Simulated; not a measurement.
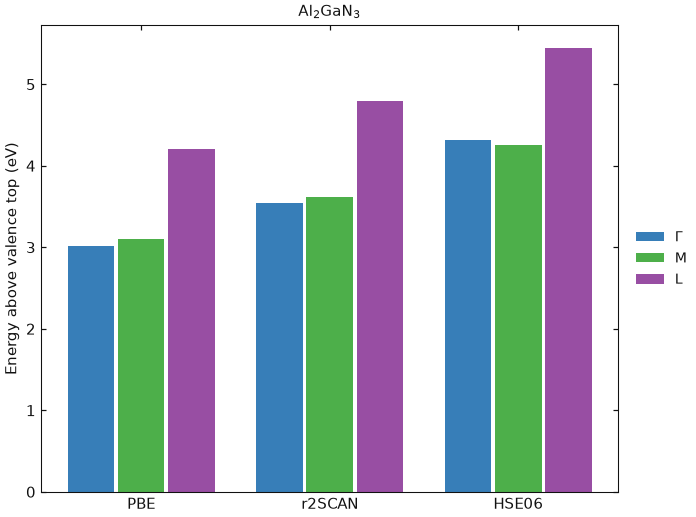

Lowest conduction level at each named k point, counted from the valence-band top at Γ, by several methods on one cell of Al₂GaN₃ (ordered alloy on zincblende lattice), space group P3m1 (No. 156), 6 atoms in the cell, relaxed with r2SCAN; a = 3.120 Å, c = 7.644 Å (hexagonal axes). All runs are without spin-orbit coupling and carry no moments. The cell is at 5 GPa in PBE.

```csv
method,program,Γ (eV),M (eV),L (eV)
PBE,unnamed code,3.01,3.10,4.21
r2SCAN,unnamed code,3.54,3.62,4.80
HSE06,unnamed code,4.32,4.25,5.45
```

### Estimate the PBE0 values. It was run as: PBE0, built-in PAW set, 6×6×2 k mesh, 420 eV cutoff, fixed occupations.

PBE0 keeps the long-range exact exchange that HSE06 screens off, so it lies above HSE06, here by 0.72 eV at Γ. PBE0 gives 5.04 eV at Γ, 4.98 eV at M and 6.19 eV at L, which is +2.03 eV from PBE at Γ.

### Does PBE0 shift these levels rigidly from PBE?

The shifts are +2.03 eV at Γ, +1.88 eV at M and +1.98 eV at L, and at points that aren't plotted +2.12 eV (A), +2.10 eV (K) and +2.11 eV (H): over the named points that both runs hold, a spread of 0.24 eV on a mean of 2.04 eV, so one shift describes them only roughly.

### How do the methods rank at Γ?

From low to high: PBE 3.01, r2SCAN 3.54, HSE06 4.32, PBE0 5.04 eV.

Settings. PBE: built-in PAW set, 12×12×4 k mesh, 420 eV cutoff, Fermi-Dirac smearing of 0.02 eV. r2SCAN: built-in PAW set, 12×12×4 k mesh, 500 eV cutoff, fixed occupations. HSE06: built-in PAW set, 6×6×2 k mesh, 420 eV cutoff, fixed occupations.

The cell was built by a generator and needn't be a form met in nature. r2SCAN, HSE06 and PBE0: the PAW data sets were made with another functional. LDA, GGA and most meta-GGA functionals understate gaps. HSE06 and PBE0: the k mesh is thin for exact exchange.

Wall times with 6 atoms in the input: PBE band structure, 5.7 s; r2SCAN single point, 7.8 s; HSE06 single point, 40 s; PBE0 single point, 42 s. They ran on 4 threads of Arm Neoverse V1. Launch command: `dft run input.yaml --threads 4 --pin off --max-ram 6451MiB --backend cpu --events-out ev --progress --plain --runs-dir out`. The times give a sense of scale, and aren't a controlled comparison. The hosts were shared, so the times are rough. The program was a development build.
